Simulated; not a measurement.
Run report: AlGaN₂, geometry relaxation

System: AlGaN₂ (4 atoms in the cell).
Method: DFT PBE, scalar-relativistic, plane waves, PAW, no spin polarisation.

The structure was made by a generator, so it may or may not be a known phase. Figures and captions count atoms from 1; the log counts them from 0 in places.

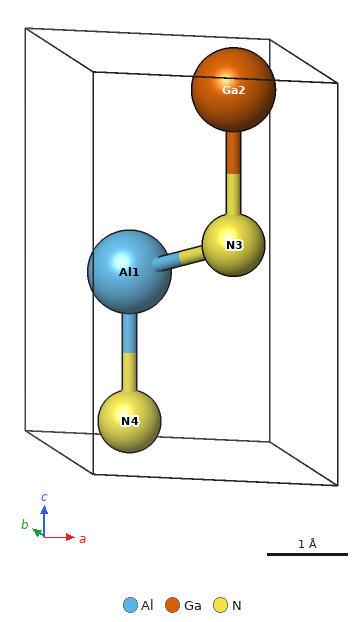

*The starting structure (ball-and-stick view of the cell of the calculation, seen slightly off an axis; atoms are numbered from 1 in the order of the input). An atom can appear more than once, as a periodic image.*

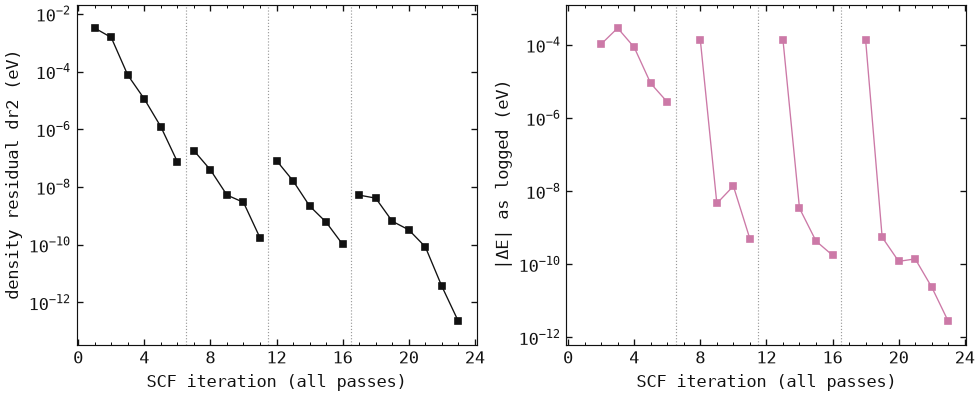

*Convergence of the self-consistent field: density residual dr2 and size of the energy change against the SCF iteration. The dotted lines part the SCF passes of the relaxation: geometry steps, rejected trials and re-solves on a re-selected basis.*

The passes take 6, 5, 5 and 7 iterations.

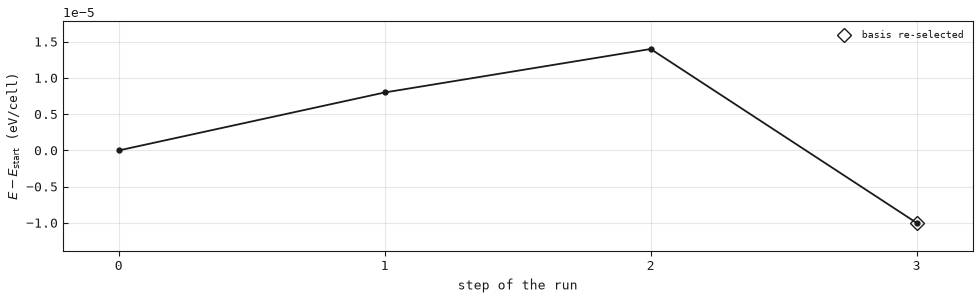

*Progress of the relaxation, step by step (the first geometry is step 0 here and step 1 in the log).*

The energy rises by next to nothing (0.0 meV per cell of the calculation) in 2 geometry steps. Largest force component: 0.0024 eV/Å at the start, 0.00029 eV/Å at the end. Pressure: 0.02 GPa at the start and 0.00 GPa at the end. No atom moves by more than 0.005 Å. The lattice vectors keep their values. The space group stays P3m1 (No. 156). A last SCF at the same geometry on a re-selected plane-wave basis shifts the energy by next to nothing (0.0 meV per cell of the calculation). (Atoms are counted from 1 in the order of the input.)

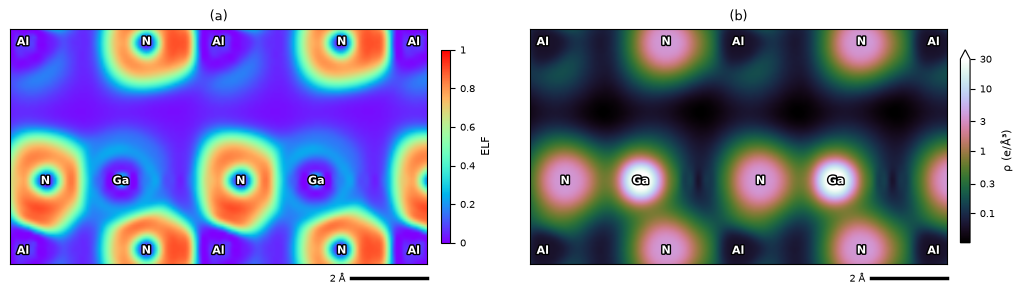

*(a) ELF; (b) valence pseudo-density on the (110) plane of the conventional cell.*

Al–N (1.91 Å): the density is about 0.67 e/Å³ at the midpoint; the ELF peaks at about 0.90 between the atoms (a polar covalent bond). Ga–N (1.95 Å): ρ is about 0.74 e/Å³ halfway; the ELF is about 0.45 at the midpoint. Away from the nuclei the density in this plane falls to 0.03 e/Å³ at its lowest. Core electrons are frozen (PAW), so the fields are smoothed inside the atomic spheres.

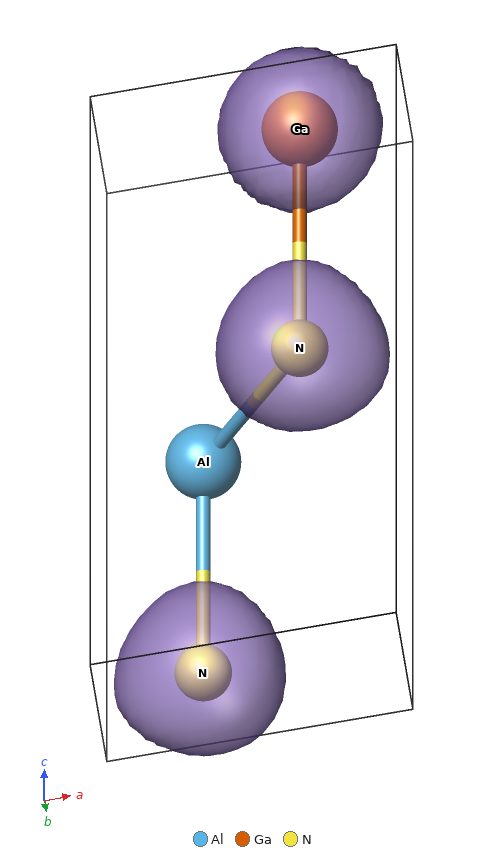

*Isosurface of the valence pseudo-density at 1 e/Å³ (purple), seen at an oblique angle. Sticks mark near contacts. The outline is the cell set on symmetry axes.*

At this value the density breaks into separate islands; it holds about 60 % of the electrons treated as valence (semicore included). It is pinched off along the Al–N (1.91 Å) and Ga–N (1.95 Å) contacts. On the grid the lowest density along these lines, outside the cores, is 0.56 e/Å³ (Al–N, 1.91 Å) and 0.72 e/Å³ (Ga–N, 1.95 Å).

The input and output of the run follow.

Input file
```yaml
crystal:
  lattice:
    - [3.1721275354, 0.0, 0.0]
    - [-1.5860637677, 2.7471430297, 0.0]
    - [0.0, 0.0, 5.142671647]
  atoms:
    - { symbol: Al, position: [0.3333333333, 0.6666666667, 0.440179066] }
    - { symbol: Ga, position: [0.6666666667, 0.3333333333, 0.9381679095] }
    - { symbol: "N", position: [0.6666666667, 0.3333333333, 0.5525658599] }
    - { symbol: "N", position: [0.3333333333, 0.6666666667, 0.0690871645] }
basis:
  ecutwfc: 420
kpoints:
  mp_grid: { grid: [12, 12, 6] }
hamiltonian:
  xc: pbe
scf:
  occupations: { method: fixed }
output:
  forces: true
  stress: true
  eigenvalues: true
  write_density: true
  write_potential: true
  elf: true
  volumetric_format: npy
relax:
  adjacent_minimum: "off"
  f_tol: 0.001
  max_steps: 60
  cell: { stress_tol: 0.01 }
```

Launched with:
```bash
dft run input.yaml --threads 1 --pin off --max-ram 2560MiB --backend cpu --events-out ev --progress --plain --runs-dir out
```

Log
```
Engine: dft, x86_64-unknown-linux-gnu
Pseudopotentials: kind: paw
Pseudopotential: Al, paw, valence charge 3, recommended cutoff 420 eV (normal), Al.paw
Pseudopotential: Ga, paw, valence charge 13, recommended cutoff 420 eV (normal), Ga.paw
Pseudopotential: N, paw, valence charge 5, recommended cutoff 420 eV (normal), N.paw
Functional definition: PBE
  parameter kappa = 0.804
  parameter beta = 0.06672455060314922
  exchange = pbe_x(kappa = kappa, mu = beta*pi^2/3)
  correlation = pbe_c(beta = beta)
Crystal: 4 atoms, lattice volume = 44.815 Å³
Basis set: ecut = 420 eV, 881 PW (Γ), exchange–correlation on 48×48×72 points (8 copies of the dense FFT grid, shifted against one another)
Bands: 17, of which v1, the nominal top of the filled ones, is band 13 counted from 1 (12 counted from 0)
Symmetry: 6 space group operations
Space group: P3m1 (ITA 156), of the structure as read, at distance tolerance 3.6e-5 Å
k-points: 100 of 864 (time reversal used)
Non-local potential: Al, projectors of the file, l = 0: 2, l = 1: 2, l = 2: 1
Non-local potential: Ga, projectors of the file, l = 0: 2, l = 1: 2, l = 2: 3, l = 3: 1
Non-local potential: N, projectors of the file, l = 0: 2, l = 1: 2, l = 2: 1
PAW form: soft (Blöchl's): semilocal exchange-correlation on the pseudo side does not see the compensation charge
PAW one-centre angular grid: Al, 110 points (default); XC on 64 Gauss nodes
PAW one-centre angular grid: Ga, 590 points (default); XC on 64 Gauss nodes
PAW one-centre angular grid: N, 110 points (default); XC on 64 Gauss nodes
Initial density: superposition of atomic densities (neutral atoms: chi_scale 0, normalization atom), corrected by the library's trained network
Initial wavefunctions: pseudopotential atomic-orbital guess
Functional: x = pbe(κ = 0.804, μ = 0.2195149727645171), c = pbe(β = 0.06672455060314922)
SCF iter   1: F=—  HF=-5092.135937 eV  |F-HF|=—  |Δ(HF+E_count)|=         —  Δρ=1.78e-3  dr2=3.21e-3  ethr=1.77e-3  ⟨swp⟩=4.4  Hψ=7257  notcnv=0  defer=139
preconditioner: auto → none  [insulator: Δε(μ)=2.701 eV  Ē_g=15.472 eV  n_scr=10 (ndim 8)  ℏωp=28.3 eV  f_vac=0.000  ε∞_Penn≈4.3]
SCF iter   2: F=—  HF=-5092.135831 eV  |F-HF|=—  |Δ(HF+E_count)|=   1.06e-4  Δρ=1.88e-3  dr2=1.52e-3  ethr=1.23e-5  ⟨swp⟩=2.5  Hψ=3519  notcnv=0  defer=200
SCF iter   3: F=—  HF=-5092.135538 eV  |F-HF|=—  |Δ(HF+E_count)|=   2.92e-4  Δρ=4.82e-4  dr2=7.58e-5  ethr=5.85e-6  ⟨swp⟩=2.0  Hψ=2430  notcnv=0  defer=200
SCF iter   4: F=—  HF=-5092.135451 eV  |F-HF|=—  |Δ(HF+E_count)|=   8.70e-5  Δρ=2.01e-4  dr2=1.13e-5  ethr=2.91e-7  ⟨swp⟩=3.0  Hψ=3106  notcnv=0  defer=140
SCF iter   5: F=—  HF=-5092.135460 eV  |F-HF|=—  |Δ(HF+E_count)|=   8.93e-6  Δρ=8.50e-5  dr2=1.23e-6  ethr=4.35e-8  ⟨swp⟩=2.9  Hψ=2952  notcnv=0  defer=194
SCF iter   6: F=-5092.135463 eV  HF=-5092.135463 eV  |F-HF|=4.27e-8  |Δ(HF+E_count)|=   2.77e-6  Δρ=1.51e-5  dr2=7.53e-8  ethr=3.85e-10  ⟨swp⟩=8.3  Hψ=13575  notcnv=0
SCF 1 converged in 6 iterations: F = -5092.135463 eV  dr2 = 7.53e-8
  greatest PAW one-centre occupation: 0.995 electrons in one spin orbital (limit 2), on the Ga atom at site 1 (counted from 0), in its partial waves of l = 2
relax step   1: F+E_penalty+E_count = -5092.13546305 eV  Δ(F+E_penalty+E_count) = +0.000e0 eV  max|allowed force component| = 2.371e-3 eV/Å  Δτ_max = 0.0000 Å  P = +0.020 GPa  Ω = 44.815 Å³  (6 SCF iters, dr2 threshold 1.00e-7 eV, accepted)
Crystal: 4 atoms, lattice volume = 44.817 Å³
Initial density: handed on by an earlier stage of this run
Initial wavefunctions: those handed on with the density
iter 1 solved again at ethr=6.91e-10 eV; its pass at ethr=3.10e-3 eV (dr2=1.80e-7 eV) is discarded
SCF iter   1: F=—  HF=-5092.135594 eV  |F-HF|=—  |Δ(HF+E_count)|=         —  Δρ=2.27e-5  dr2=1.83e-7  ethr=6.91e-10  ⟨swp⟩=1.6  Hψ=7489  notcnv=0
preconditioner: auto → none  [insulator: Δε(μ)=2.687 eV  Ē_g=15.455 eV  n_scr=10 (ndim 8)  ℏωp=28.3 eV  f_vac=0.000  ε∞_Penn≈4.3]
SCF iter   2: F=—  HF=-5092.135455 eV  |F-HF|=—  |Δ(HF+E_count)|=   1.39e-4  Δρ=1.14e-5  dr2=3.93e-8  ethr=6.91e-10  ⟨swp⟩=2.0  Hψ=3000  notcnv=0
SCF iter   3: F=—  HF=-5092.135455 eV  |F-HF|=—  |Δ(HF+E_count)|=   4.62e-9  Δρ=5.24e-6  dr2=5.27e-9  ethr=1.51e-10  ⟨swp⟩=2.0  Hψ=2296  notcnv=0
SCF iter   4: F=—  HF=-5092.135455 eV  |F-HF|=—  |Δ(HF+E_count)|=   1.38e-8  Δρ=2.39e-6  dr2=2.95e-9  ethr=5.37e-12  ⟨swp⟩=7.5  Hψ=10206  notcnv=0
SCF iter   5: F=-5092.135455 eV  HF=-5092.135455 eV  |F-HF|=1.15e-10  |Δ(HF+E_count)|=  4.95e-10  Δρ=6.28e-7  dr2=1.74e-10  ethr=5.37e-12  ⟨swp⟩=4.5  Hψ=8763  notcnv=0
SCF 2 converged in 5 iterations: F = -5092.135455 eV  dr2 = 1.74e-10
relax step   2: F+E_penalty+E_count = -5092.13545548 eV  Δ(F+E_penalty+E_count) = +7.578e-6 eV  max|allowed force component| = 1.478e-3 eV/Å  Δτ_max = 0.0000 Å  P = +0.008 GPa  Ω = 44.817 Å³  energy of the carried Pulay correction = -7.977e-6 eV  (5 SCF iters, dr2 threshold 1.40e-9 eV, accepted)
Crystal: 4 atoms, lattice volume = 44.819 Å³
iter 1 solved again at ethr=2.65e-10 eV; its pass at ethr=3.10e-3 eV (dr2=6.90e-8 eV) is discarded
SCF iter   1: F=—  HF=-5092.135588 eV  |F-HF|=—  |Δ(HF+E_count)|=         —  Δρ=1.27e-5  dr2=8.23e-8  ethr=2.65e-10  ⟨swp⟩=2.4  Hψ=8492  notcnv=0
preconditioner: auto → none  [insulator: Δε(μ)=2.687 eV  Ē_g=15.454 eV  n_scr=10 (ndim 8)  ℏωp=28.3 eV  f_vac=0.000  ε∞_Penn≈4.3]
SCF iter   2: F=—  HF=-5092.135449 eV  |F-HF|=—  |Δ(HF+E_count)|=   1.39e-4  Δρ=7.03e-6  dr2=1.64e-8  ethr=2.65e-10  ⟨swp⟩=2.0  Hψ=3000  notcnv=0
SCF iter   3: F=—  HF=-5092.135449 eV  |F-HF|=—  |Δ(HF+E_count)|=   3.41e-9  Δρ=3.13e-6  dr2=2.21e-9  ethr=6.29e-11  ⟨swp⟩=2.1  Hψ=2337  notcnv=0
SCF iter   4: F=—  HF=-5092.135449 eV  |F-HF|=—  |Δ(HF+E_count)|=  4.30e-10  Δρ=1.12e-6  dr2=6.06e-10  ethr=8.50e-12  ⟨swp⟩=2.0  Hψ=2959  notcnv=0
SCF iter   5: F=-5092.135449 eV  HF=-5092.135449 eV  |F-HF|=8.55e-11  |Δ(HF+E_count)|=  1.76e-10  Δρ=4.69e-7  dr2=1.03e-10  ethr=1.27e-12  ⟨swp⟩=7.0  Hψ=9577  notcnv=0
SCF 3 converged in 5 iterations: F = -5092.135449 eV  dr2 = 1.03e-10
relax step   3: F+E_penalty+E_count = -5092.13544927 eV  Δ(F+E_penalty+E_count) = +6.207e-6 eV  max|allowed force component| = 2.971e-4 eV/Å  Δτ_max = 0.0001 Å  P = -0.000 GPa  Ω = 44.819 Å³  energy of the carried Pulay correction = -1.431e-5 eV  (5 SCF iters, dr2 threshold 3.30e-10 eV, accepted)
Initial wavefunctions: pseudopotential atomic-orbital guess (no wavefunctions were taken with the density)
iter 1 solved again at ethr=3.55e-8 eV; its pass at ethr=3.10e-3 eV (dr2=9.23e-6 eV) is discarded
SCF iter   1: F=—  HF=-5092.135612 eV  |F-HF|=—  |Δ(HF+E_count)|=         —  Δρ=5.45e-6  dr2=5.24e-9  ethr=3.55e-8  ⟨swp⟩=3.0  Hψ=11992  notcnv=0  defer=200
SCF iter   2: F=—  HF=-5092.135473 eV  |F-HF|=—  |Δ(HF+E_count)|=   1.38e-4  Δρ=3.10e-6  dr2=4.12e-9  ethr=2.01e-11  ⟨swp⟩=3.0  Hψ=3471  notcnv=0  defer=9
SCF iter   3: F=—  HF=-5092.135473 eV  |F-HF|=—  |Δ(HF+E_count)|=  5.49e-10  Δρ=1.84e-6  dr2=6.52e-10  ethr=1.59e-11  ⟨swp⟩=2.0  Hψ=2053  notcnv=0  defer=9
SCF iter   4: F=—  HF=-5092.135473 eV  |F-HF|=—  |Δ(HF+E_count)|=  1.20e-10  Δρ=1.32e-6  dr2=3.29e-10  ethr=2.51e-12  ⟨swp⟩=1.0  Hψ=1700  notcnv=0  defer=9
SCF iter   5: F=—  HF=-5092.135473 eV  |F-HF|=—  |Δ(HF+E_count)|=  1.40e-10  Δρ=6.11e-7  dr2=8.48e-11  ethr=1.27e-12  ⟨swp⟩=1.8  Hψ=1873  notcnv=0  defer=9
SCF iter   6: F=—  HF=-5092.135473 eV  |F-HF|=—  |Δ(HF+E_count)|=  2.36e-11  Δρ=1.46e-7  dr2=3.64e-12  ethr=1.00e-12  ⟨swp⟩=1.0  Hψ=1702  notcnv=0  defer=9
SCF iter   7: F=-5092.135473 eV  HF=-5092.135473 eV  |F-HF|=9.09e-13  |Δ(HF+E_count)|=  2.73e-12  Δρ=4.06e-8  dr2=2.22e-13  ethr=1.00e-12  ⟨swp⟩=7.1  Hψ=9065  notcnv=0
SCF 4 converged in 7 iterations: F = -5092.135473 eV  dr2 = 2.22e-13
relax step   4: F+E_penalty+E_count = -5092.13547334 eV  Δ(F+E_penalty+E_count) = -2.408e-5 eV  max|allowed force component| = 2.905e-4 eV/Å  Δτ_max = 0.0000 Å  P = +0.000 GPa  Ω = 44.819 Å³  stress off target by 2.47e-3 GPa  SCF on the basis re-selected at this cell (its energy is not comparable with the rows above)  (7 SCF iters)
basis re-selected at this cell: Δ(F+E_penalty+E_count) = -2.408e-5 eV, ΔP = +0.001 GPa vs the last step (what re-selecting the basis moved, of the pressure what is left beyond the Pulay correction that the steps carried, after the strain that the cell walked since its last selection, with what the two solves' SCF thresholds leave and, on support functions, any second-order correction that the steps lacked; it is no measure of the basis error at this ecutwfc). This SCF's stress stands 2.47e-3 GPa from its target on what of the cell is left free (relax.cell.stress_tol is 1.00e-2 GPa) and its largest allowed force component is 2.90e-4 eV/Å (relax.f_tol is 1.00e-3 eV/Å): within both
SCF converged after 7 iterations
Free energy (F): -5092.135473 eV
Harris-Foulkes:  -5092.135473 eV  (|F-HF|=9.09e-13)
Internal energy: -5092.135473 eV  (E = F + TS)
E sigma→0 (E₀):  -5092.135473 eV
Fermi energy:    8.208288 eV
--- Per-component energies (eV) ---
  E_band       = -5.219492
  E_kinetic    = 404.589604
  E_local      = -2577.906631  (includes V_loc(G=0)·N_el)
  E_nonlocal   = 529.568520
  E_hartree    = 1170.256915
  E_xc         = -230.016629
  E_vxc        = -241.304963  (∫ρ·V_xc dr)
  E_paw        = -2715.417413  (= ΣΔE_a)
  E_vpaw       = -460.679956  (= ΣTr[D̂ρ^β])
  E_aug_tail   = 0.000107  (compensation charges beyond the density's cutoff)
  E_ewald      = -1673.209946
  E_smearing   = -0.000000  (= −TS)
  E_closure    = 0.000000  (closes the sum)
  Σ components = -5092.135473   (vs F -5092.135473, Δ=0.00e0)
--- Forces (eV/Å), atoms counted from 1 ---
  atom   1  Al     0.00000000    -0.00000000    -0.00007218
  atom   2  Ga    -0.00000000     0.00000000     0.00029740
  atom   3  N     -0.00000000     0.00000000    -0.00017733
  atom   4  N      0.00000000    -0.00000000    -0.00002013
  max |Σ_I F_I| component: 2.78e-5 eV/Å
--- Stress (GPa, compression-positive) ---
       -0.000956       0.000000       0.000000
       -0.000000      -0.000956       0.000000
        0.000000       0.000000       0.002467
  P = ⅓ Tr σ = 0.0002 GPa (0.002 kbar)
--- Band table (eV; the first three rows and the last of 100) ---
  k-point 0: bands = ["-7.2618", "-6.0789", "-4.9746", "-4.9746", "-4.7248", "-4.7248", "-3.9315", "1.7610", "7.1327", "7.1327", "8.0889", "8.2083", "8.2083", "10.8955", "13.5761", "17.7380", "18.6049"]
  k-point 1: bands = ["-7.1795", "-6.1112", "-4.9747", "-4.9747", "-4.7251", "-4.7251", "-4.1168", "2.1608", "7.1729", "7.1729", "7.4260", "8.1647", "8.1647", "11.4575", "13.6366", "17.5631", "18.5840"]
  k-point 2: bands = ["-6.9677", "-6.2183", "-4.9748", "-4.9748", "-4.7257", "-4.7257", "-4.4607", "3.1513", "6.1516", "7.2663", "7.2663", "8.0642", "8.0642", "12.4048", "13.7215", "17.1990", "18.1692"]
  k-point 99: bands = ["-6.2555", "-5.4188", "-4.8847", "-4.7940", "-4.7466", "-4.0841", "-3.0744", "2.2422", "3.3192", "4.1661", "4.3671", "6.9350", "7.1454", "14.6026", "15.1157", "15.3404", "15.7847"]
--- Relaxed structure (3 steps of the walk, 3 accepted, 1 SCFs on fresh bases) ---
  F+E_penalty+E_count = -5092.13547334 eV   max|allowed force component| = 2.905e-4 eV/Å   (the final SCF, on the basis selected at the relaxed cell)
  cell:  # Å, volume = 44.8194 Å³
    - [3.1722314821238595, 7.69360309982095e-21, 3.6692413204179985e-33]
    - [-1.5861157410619298, 2.747233050204024, 1.2216577831909834e-32]
    - [5.9485954123647296e-33, 2.6303945339050293e-32, 5.142865981740201]
  atoms:
    - { symbol: Al, position: [0.33333333333333326, 0.6666666666666666, 0.4401910074605638] }
    - { symbol: Ga, position: [0.6666666666666666, 0.3333333333333333, 0.9381617845254282] }
    - { symbol: N, position: [0.6666666666666666, 0.3333333333333333, 0.5525784551466233] }
    - { symbol: N, position: [0.33333333333333326, 0.6666666666666666, 0.06906875276738467] }
```

Trajectory as extended XYZ (Å, eV, eV/Å), 4 frames, from step=1 to step=4
```
4
Lattice="3.1721 0.0000 0.0000 -1.5861 2.7471 0.0000 0.0000 0.0000 5.1427" Properties=species:S:1:pos:R:3:forces:R:3 step=1 energy=-5092.13546 pressure_GPa=0.02
Al    0.0000    1.8314    2.2637    0.0000   0.0000   0.0018
Ga    1.5861    0.9157    4.8247    0.0000   0.0000  -0.0005
N     1.5861    0.9157    2.8417    0.0000   0.0000   0.0011
N     0.0000    1.8314    0.3553    0.0000   0.0000  -0.0023
4
Lattice="3.1722 0.0000 0.0000 -1.5861 2.7472 0.0000 0.0000 0.0000 5.1428" Properties=species:S:1:pos:R:3:forces:R:3 step=2 energy=-5092.13545 pressure_GPa=0.01
Al    0.0000    1.8315    2.2638    0.0000   0.0000   0.0012
Ga    1.5861    0.9157    4.8248    0.0000   0.0000  -0.0003
N     1.5861    0.9157    2.8417    0.0000   0.0000   0.0006
N     0.0000    1.8315    0.3553    0.0000   0.0000  -0.0015
4
Lattice="3.1722 0.0000 0.0000 -1.5861 2.7472 0.0000 0.0000 0.0000 5.1429" Properties=species:S:1:pos:R:3:forces:R:3 step=3 energy=-5092.13545 pressure_GPa=-0.00
Al    0.0000    1.8315    2.2638    0.0000   0.0000  -0.0001
Ga    1.5861    0.9157    4.8248    0.0000   0.0000   0.0003
N     1.5861    0.9157    2.8418    0.0000   0.0000  -0.0002
N     0.0000    1.8315    0.3552    0.0000   0.0000   0.0000
4
Lattice="3.1722 0.0000 0.0000 -1.5861 2.7472 0.0000 0.0000 0.0000 5.1429" Properties=species:S:1:pos:R:3:forces:R:3 step=4 energy=-5092.13547 pressure_GPa=0.00
Al    0.0000    1.8315    2.2638    0.0000   0.0000  -0.0001
Ga    1.5861    0.9157    4.8248    0.0000   0.0000   0.0003
N     1.5861    0.9157    2.8418    0.0000   0.0000  -0.0002
N     0.0000    1.8315    0.3552    0.0000   0.0000   0.0000
```

Key numbers

| quantity | value |
| --- | --- |
| outcome | converged |
| space group (tolerance 0.01 Å) | P3m1 (156) |
| electrons treated | 26 |
| free energy | −5092.1355 eV |
| Fermi energy | 8.208 eV |
| gap on the k-point mesh | 2.69 eV |
| pressure | 0.00 GPa |
| final volume | 44.82 Å³ |
| largest force (length of the vector) at the end | under 0.001 eV/Å |
| final cell | a = 3.172 Å, b = 3.172 Å, c = 5.143 Å, α = 90.00°, β = 90.00°, γ = 120.00° |
| hardware | 1 thread of Intel Xeon (Granite Rapids), 128 GiB of memory available, shared host |
| wall time | 16 s |
| peak memory | 0.44 GiB |
